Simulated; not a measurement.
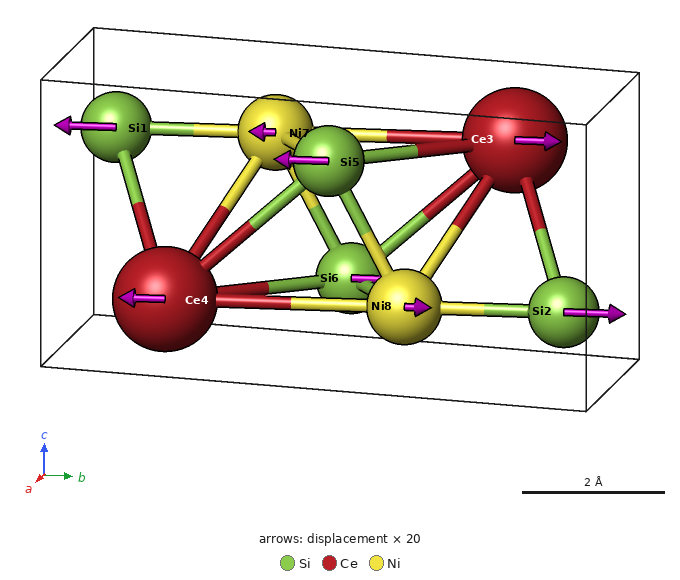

A relaxation of a crystal of CeSi$_{2}$Ni (a generated structure, set up in Cmcm). The starting structure is drawn; purple arrows show the displacements (the part carried along by the change of the cell is left out), 20 times their true length.

The picture is a ball-and-stick view of the cell of the calculation, seen slightly off an axis.

All numbers below come from an electronic-structure code, DFT, PAW plane waves, PBE.

The input:
```yaml
crystal:
  lattice:
    - [4.14588, 0.0, 0.0]
    - [2.07294, -8.192886, 0.0]
    - [0.0, 0.0, -4.108032]
  atoms:
    - { symbol: Si, position: [0.4572, 0.0856, 0.75] }
    - { symbol: Si, position: [0.5428, 0.9144, 0.25] }
    - { symbol: Ce, position: [0.1087, 0.7826, 0.75] }
    - { symbol: Ce, position: [0.8913, 0.2174, 0.25] }
    - { symbol: Si, position: [0.7483, 0.5034, 0.75] }
    - { symbol: Si, position: [0.2517, 0.4966, 0.25] }
    - { symbol: Ni, position: [0.3179, 0.3642, 0.75] }
    - { symbol: Ni, position: [0.6821, 0.6358, 0.25] }
  symmetry: { tolerance: 0.0003 }
kpoints:
  mp_grid: { grid: [5, 5, 5], shift: [0, 0, 0] }
magnetization:
  spin_polarized: false
scf:
  occupations: { method: fermi_dirac }
hamiltonian:
  pseudopotentials: { kind: paw }
  xc: pbe
basis:
  ecutwfc: 420
output:
  forces: true
  stress: true
  eigenvalues: true
relax:
  max_steps: 40
  cell: {}
```

Command:
```bash
dft run input.yaml --threads 1 --pin off --max-ram 2560MiB --backend cpu --events-out ev --progress --plain --runs-dir out
```

**What did the optimiser do to the structure, and how much energy did it gain?**

Over 4 accepted moves (5 points after the start) the energy falls by 69.1 meV per cell of the calculation. The largest force component goes from 0.56 to 0.0087 eV/Å. The pressure goes from −1.99 to 0.01 GPa. At 1 point the geometry stayed and the basis and grid were re-selected for the new cell (energy shift of 0.5 meV per cell of the calculation at most each time). The largest moves relative to the cell, 0.045 Å, are those of Si1 and Si2. Si1 goes along [1 −2 0]. Largest moves by element: Si 0.045 Å, Ce 0.034 Å, Ni 0.020 Å. The volume changes by −2.2 %, with a 4.146 → 4.121 Å (−0.6 %), b 8.451 → 8.411 Å (−0.5 %), c 4.108 → 4.062 Å (−1.1 %). Near-neighbour distances that change, for instance: Si1–Ce3 3.234 → 3.157 Å, Si1–Si2 2.487 → 2.415 Å, Ce3–Si5 3.087 → 3.126 Å, Ce3–Ni7 3.428 → 3.466 Å. The space group stays Cmcm (No. 63).

Limits of the set-up: 4f states are treated without a Hubbard U.

Timing: the run behind this (8 atoms in its input) needed 85 s of wall time on one thread of Intel Xeon Platinum 8375C (Ice Lake). The host was shared, so the time is rough. The program was a development build.
